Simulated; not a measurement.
System: Ge.

How it was computed, with an electronic-structure code: a formula put on the sites of a structure type, uncorrected energy per atom over the elements' standard states (H N O F Cl as gases), plane-wave PAW DFT, cell and atoms relaxed at 0 K and 0 GPa, spin start parallel or as listed, metals to 4 meV/atom. Level: PBE, no spin polarisation.

- wave cutoff: 420 eV

The names give the starting types; a cell can relax into another structure.

Describe the result: the energy above the element's standard state of each starting structure type. The cases: indium (bct); fcc; bcc.

The lowest are indium (bct) and fcc, which are equal within what the calculation resolves; bcc is 0.009 eV/atom higher.

| starting structure type | energy above the element's standard state (eV/atom) | volume per atom (Å³) | final space group number |
| --- | --- | --- | --- |
| indium (bct) | 0.326 | 19.5 | 139 |
| fcc | 0.328 | 19.6 | 225 |
| bcc | 0.335 | 19.2 | 229 |

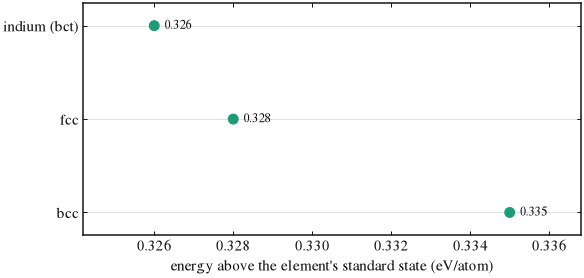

Run times: 3 timed runs behind this (PBE cell relaxation) needed 12 s to 2.8 min of wall time each, on one thread (processor not recorded). The program was a development build.
